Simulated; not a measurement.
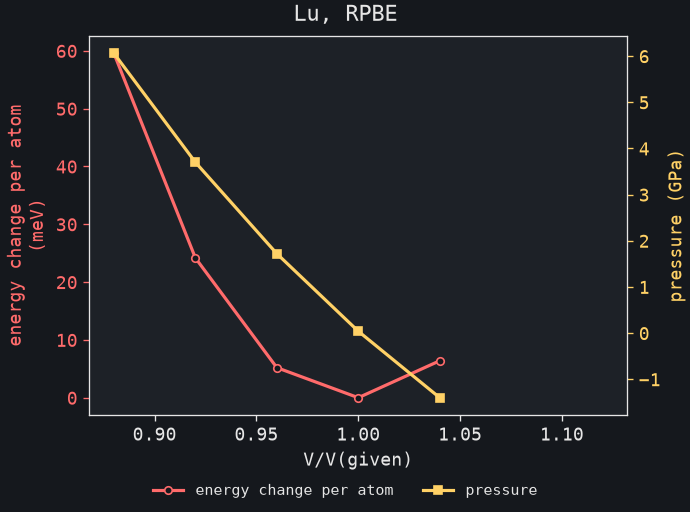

The plot gives the computed energy change per atom and pressure against V/V(given) for Lu, space group Fm-3m (No. 225).

Cell as given: a = 3.511 Å, b = 3.511 Å, c = 3.511 Å, α = 60.00°, β = 60.00°, γ = 60.00°; 1 atom.

Method: plane-wave DFT, scalar-relativistic PAW made under PBE with cores redone for the functional, no dispersion; the given relaxed cell is scaled uniformly, energy at zero smearing counts from the unscaled cell, pressure at the given Fermi-Dirac smearing is positive in compression. Level: RPBE, no spin polarisation.

```csv
setting,value
wave cutoff,420 eV
smearing width,0.1 eV
k mesh,12×12×12
```

V(given) is 30.60 Å³/atom.

The points at V/V(given) 1.08 and 1.12 are left out of the plot. What values does the calculation give there?

```csv
V/V(given),energy change per atom (meV),pressure (GPa)
1.08,22.70,-2.63
1.12,47.60,-3.70
```

Run times: 7 timed runs behind this (RPBE equation of state) took 1.2 to 2.1 s of wall time each (median 1.4 s), on 2 threads (processor not recorded). The program was a development build.
